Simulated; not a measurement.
System: As, space group Fd-3m (No. 227).

Starting cell:
```
As
1.0
     0.00000    3.00703    3.00703
     3.00703    0.00000    3.00703
     3.00703    3.00703    0.00000
As
2
Direct
  0.12500 0.12500 0.12500
  0.87500 0.87500 0.87500
```

How it was computed, with an electronic-structure code: plane-wave DFT, scalar-relativistic PAW made under PBE with cores redone for the functional, no dispersion; the given relaxed cell is scaled uniformly, energy at zero smearing counts from the unscaled cell, pressure at the given Fermi-Dirac smearing is positive in compression. Level: PBEsol, no spin polarisation.

wave cutoff 420 eV; smearing width 0.1 eV; k mesh 10×10×10.

V(given) is 27.19 Å³/atom.

Predict the energy change per atom and pressure against V/V(given). The V/V(given) takes the values 0.88, 0.92, 0.96, 1.00, 1.04, 1.08, 1.12.

A third-order Birch–Murnaghan fit gives V0 = 27.16 Å³/atom, B0 = 50.7 GPa and B′ = 3.5. The energy change per atom is 73.66 meV at V/V(given) 0.88 and 53.03 meV at 1.12; the lowest computed point is at V/V(given) 1.00 (0.00 meV), and no other minimum shows. The pressure falls from 8.07 GPa at V/V(given) 0.88 to −4.76 GPa at 1.12, and changes sign near 1.00.

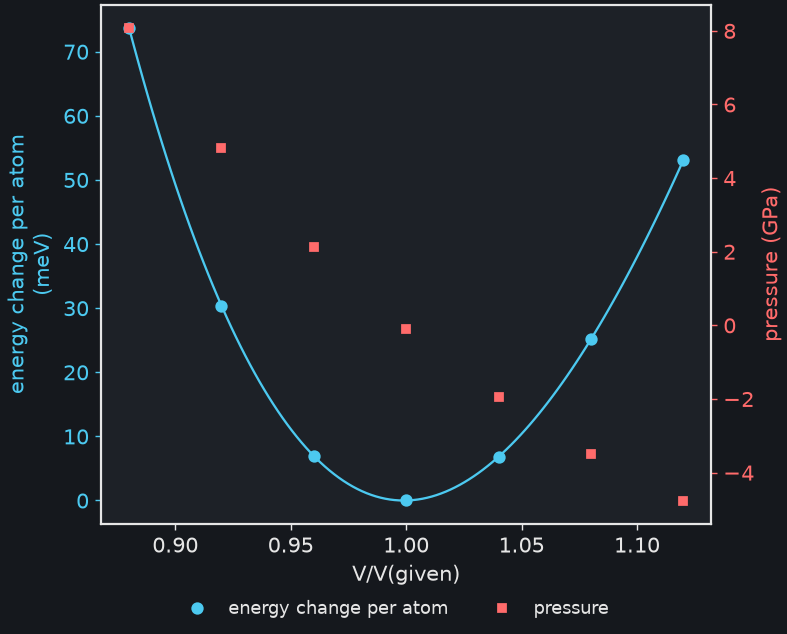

Timing: 7 timed runs behind this (PBEsol equation of state; inputs of 2 atoms) took 0.86 to 1.1 s of wall time each (median 0.95 s), on 2 threads of AMD EPYC 7B13 (Zen 3). The hosts were shared with other jobs. The program was a development build.
